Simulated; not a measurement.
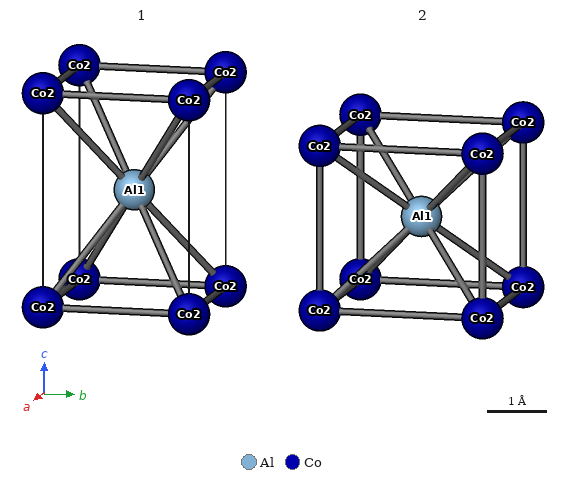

Two geometries of crystalline AlCo (a generated structure, set up in P4/mmm), drawn at one scale. One is the start of a relaxation, the other its converged end. The picture is a ball-and-stick view of the cell of the calculation, seen slightly off an axis.

Level of theory: DFT PBE, scalar-relativistic, plane waves, PAW. Settings: plane-wave cutoff 420 eV; k-point mesh 22 × 22 × 16; occupations gaussian; smearing width 0.1 eV; collinear spin; cell and atoms relaxed; force threshold 0.01 eV/Å; at most 80 steps.

Q: Which of the two is the end point?

A: Structure 2 is the relaxed one. No atom moves by more than 0.005 Å relative to the cell. Cell: a = b 2.561 → 2.852 Å (+11.4 %), c 3.709 → 2.852 Å (−23.1 %). Volume −4.6 %. Some distances before and after: Co2–Co2 3.709 → 2.852 Å, Al1–Al1 3.709 → 2.852 Å, Co2–Co2 (another image) 2.561 → 2.852 Å, Al1–Al1 (another image) 2.561 → 2.852 Å. The space group (tolerance 0.01 Å) goes from P4/mmm (No. 123) to Pm-3m (No. 221). Over 9 accepted moves (11 points after the start) the energy falls by 272 meV per atom. All forces vanish by symmetry, so only the cell relaxes. Pressure: −0.66 GPa at the start and 0.01 GPa at the end. The SCF was repeated twice at an unchanged geometry on a basis and grid sized afresh for the cell, which shifted the energy by 8.9 meV per atom at most. The program noted that the starting moments weren't kept.

The PBE cell relaxation behind this (2 atoms in its input) needed 8 min of wall time on one thread of Arm Neoverse V2, with a peak memory of 0.71 GiB. Launch command: `dft run input.yaml --threads 1 --pin off --max-ram 2560MiB --backend cpu --events-out ev --progress --plain --runs-dir out`. The host was shared, so the time is rough. The program was a development build.
